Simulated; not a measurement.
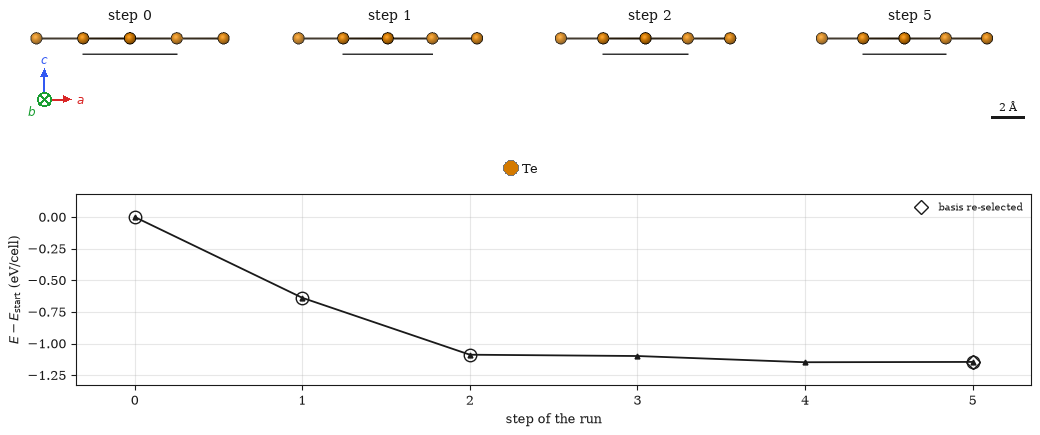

Frames of a relaxation of a free-standing layer of Te (a generated structure, set up in P6/mmm) (coarse preliminary run), marked on the history of the run. The picture is a ball-and-stick view of the cell of the calculation, outlined in the plane, without the vacuum, seen along the b axis.

Method: DFT PBE, scalar-relativistic, plane waves, PAW. (plane-wave cutoff 420 eV; k-point mesh 3 × 3 × 1; occupations gaussian; smearing width 0.1 eV; no spin polarisation; cell and atoms relaxed; force threshold 0.04 eV/Å; at most 70 steps)

**What happens along the run?**

The atoms keep their places relative to the cell and the layer's centre (all moves are under 0.005 Å). In the plane the drawn cell goes a 6.738 → 5.942 Å (−11.8 %), b 6.738 → 5.942 Å (−11.8 %). Near-neighbour distances that change, for instance: Te–Te 3.369 → 2.971 Å. After 4 accepted moves (5 points after the start) the energy has fallen by 1.145 eV per cell of the calculation. All forces vanish by symmetry, so only the cell relaxes. The SCF was repeated once at an unchanged geometry on a basis and grid sized afresh for the cell, which shifted the energy by 2.4 meV per cell of the calculation at most. The program noted that it reset the height of the cell. Cost: 39 s on 1 thread of AMD EPYC 7R43 64-Core Processor (Zen 3), with other jobs on the host, peak memory 0.85 GiB. Energy changes below include the shifts from bases selected anew. From step 0 to 1: energy −0.639 eV per cell of the calculation. From step 1 to 2: energy −0.450 eV per cell of the calculation. From step 2 to 5: energy −57.0 meV per cell of the calculation.

| step | E − E(0), meV/atom | note |
| --- | --- | --- |
| 0 | 0.00 |  |
| 1 | -212.87 |  |
| 2 | -362.81 |  |
| 3 | -366.25 |  |
| 4 | -382.62 |  |
| 5 | -381.81 | same geometry, new basis |
